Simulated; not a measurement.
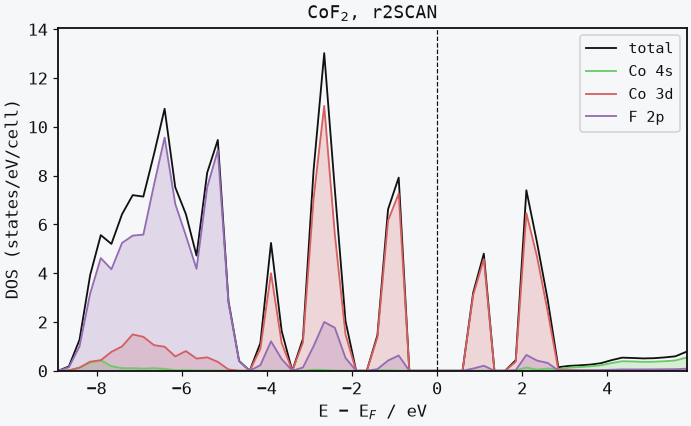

Density of states. Energies are counted from the Fermi level. The partial curves are projected on Löwdin-orthogonalised atomic shells.

System: CoF2, space group P4_2/mnm, 6 atoms in the cell.

```yaml
crystal:
  lattice:
    - [4.78112, 0.00000, 0.00000]
    - [0.00000, 4.78112, 0.00000]
    - [0.00000, 0.00000, 3.14287]
  atoms:
    - { symbol: Co, position: [0.00000, 0.00000, 0.00000] }
    - { symbol: Co, position: [0.50000, 0.50000, 0.50000] }
    - { symbol: F, position: [0.30400, 0.30400, 0.00000] }
    - { symbol: F, position: [0.69600, 0.69600, 0.00000] }
    - { symbol: F, position: [0.80400, 0.19600, 0.50000] }
    - { symbol: F, position: [0.19600, 0.80400, 0.50000] }
```

Computed with an electronic-structure code: DFT with r2SCAN, PAW plane waves, spin-polarised, 5×5×7 k mesh, Fermi-Dirac smearing of 0.05 eV.

Metal or insulator, going by the density of states?

Answer. There is a gap; over the k points computed it is 1.74 eV.

Where is the centre of the Co 3d band?

Answer. Over the range shown, the centre of the Co 3d weight lies 1.8 eV below the Fermi level, and about 70 % of the shell is filled.

Gaps of Fe, Co and Ni magnets come out somewhat low on these PAW datasets. The structure was built from a prototype or by substitution, so it need not be a known phase.

Time and hardware: the run behind this (6 atoms in its input) needed 2 min on one thread (processor not recorded). The program was a development build.
